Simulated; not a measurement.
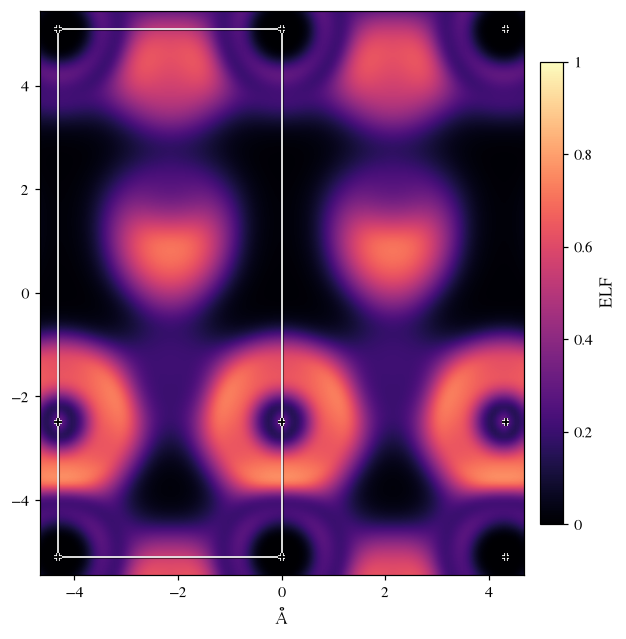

The electron localisation function on a plane through atoms (crosses mark nuclei in the plane).

Computed with DFT, r2SCAN, plane waves, PAW.

Candidates:
A. InAs, a = 4.32 Å, b = 4.32 Å, c = 10.19 Å, α = 90.00°, β = 90.00°, γ = 120.00°. Space group R3m; started from the zincblende prototype, which need not be the ambient phase; changed on purpose from its base cell (shear 111 strain -3.7%); computed pressure about 2 GPa in this cell.
B. GaSb, a = 4.37 Å, b = 4.37 Å, c = 7.19 Å, α = 90.00°, β = 90.00°, γ = 120.00°. Space group P6₃mc; started from the wurtzite prototype, which need not be the ambient phase; changed on purpose from its base cell (hydrostatic strain +1.0%).

### Which candidate gave the map?

Candidate A: InAs on the (100) plane of the conventional cell, which holds In and As. In–As (2.60 Å): the ELF peaks at about 0.75 between the atoms: a covalent bond.

Of two timed runs behind this (r2SCAN single point; inputs of 2 to 4 atoms), the shorter took 3.4 s of wall time and the longer 17 s, on 2 to 4 threads (processor not recorded). The program was a development build.
